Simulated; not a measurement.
**Al$_{3}$GaN$_{4}$: density, localisation and related maps**

```
Al Ga N
1.0
     3.03169    0.00000    0.00000
     0.00000    3.86759    0.00000
     0.00000    0.00000   16.99730
Al Ga N
6 2 8
Direct
  0.00000 0.50000 0.00000
  0.50000 0.00000 0.50000
  0.50000 0.50000 0.31180
  0.00000 0.00000 0.81180
  0.00000 0.00000 0.18820
  0.50000 0.50000 0.68820
  0.50000 0.00000 0.00000
  0.00000 0.50000 0.50000
  0.50000 0.32437 0.18190
  0.00000 0.82437 0.68190
  0.50000 0.67563 0.18190
  0.00000 0.17563 0.68190
  0.00000 0.17563 0.31810
  0.50000 0.67563 0.81810
  0.00000 0.82437 0.31810
  0.50000 0.32437 0.81810
```

Space group Immm; started from the Sc3FeC4_71 prototype, which need not be the ambient phase.

Computed with an electronic-structure code, DFT PBE, scalar-relativistic, plane waves, PAW.

In a PAW calculation such maps are meaningful between the atoms, not at the nuclei.

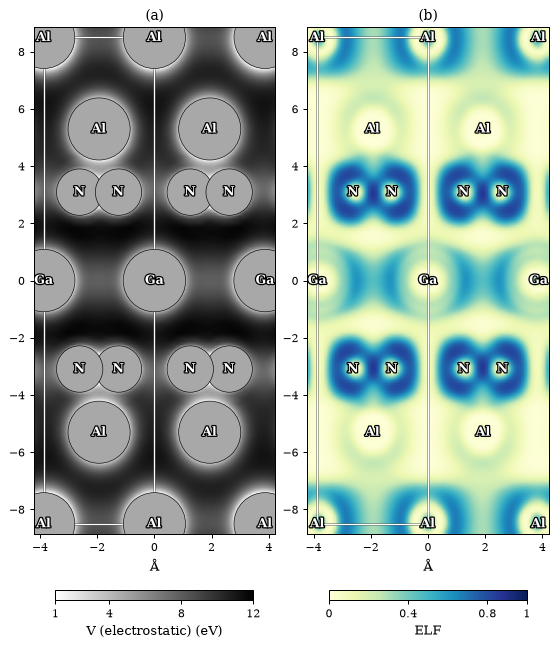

Figure 1. (a) electrostatic potential (local pseudopotential plus Hartree) felt by an electron; (b) ELF on the (100) plane of the conventional cell. Grey discs cover the atomic cores in the potential map.

> Interpret the plot.

- Atoms in the plane: Al, Ga and N.
- N–N (1.36 Å): the ELF peaks at about 0.85 between the atoms.
- The features right at Ga lie inside the PAW spheres, where the map follows smoothed inner orbitals and isn't to be read closely.
- Outside the cores the potential energy rises away from the atoms and is highest about 1.3 Å from the nearest atoms; its zero is arbitrary.

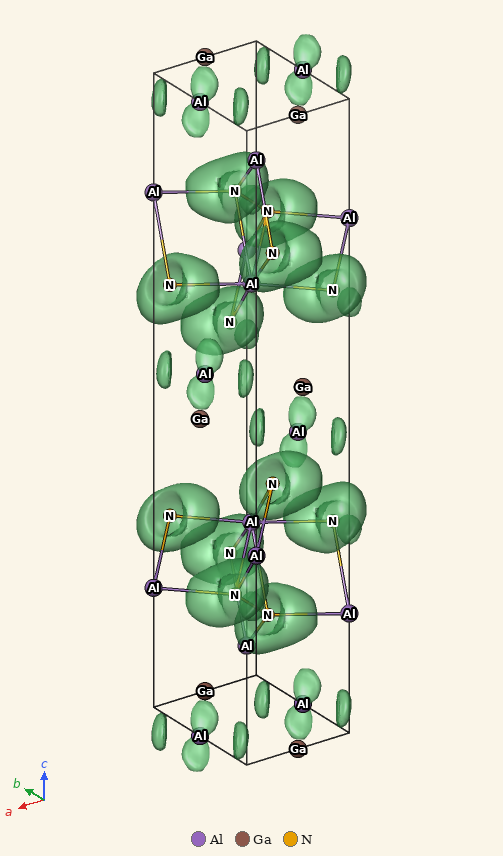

Figure 2. Isosurface of the electron localisation function at 0.75 (green), seen at an oblique angle. Only the valence region is drawn (cores and ρ < 0.01 e/Å³ removed). Sticks mark near contacts.

> Where are the electrons localised?

The surface consists of eight regions between bonded Al–Ga atoms, four regions between bonded N–N atoms and eight regions wrapped around N (the valence shell of each), counted in one cell of 16 atoms. Any copies at cell faces, edges or corners count once. Along the contacts the grid gives the following. Al–N (1.97 Å): the ELF peaks at about 0.90 in the valence shell of N, 0.7 Å from its nucleus, and is about 0.90 at the midpoint.

> Does the calculation make it a metal, or give it a gap?

It has no gap at the Fermi level at this level of theory.

Time and hardware: the PBE cell relaxation behind this (8 atoms in its input) took 20 min of wall time on one thread of Arm Neoverse V2, with a peak memory of 1.4 GiB. Launch command: `dft run input.yaml --threads 1 --pin off --max-ram 2560MiB --backend cpu --events-out ev --progress --plain --runs-dir out`. The host was shared with other jobs. The program was a development build.
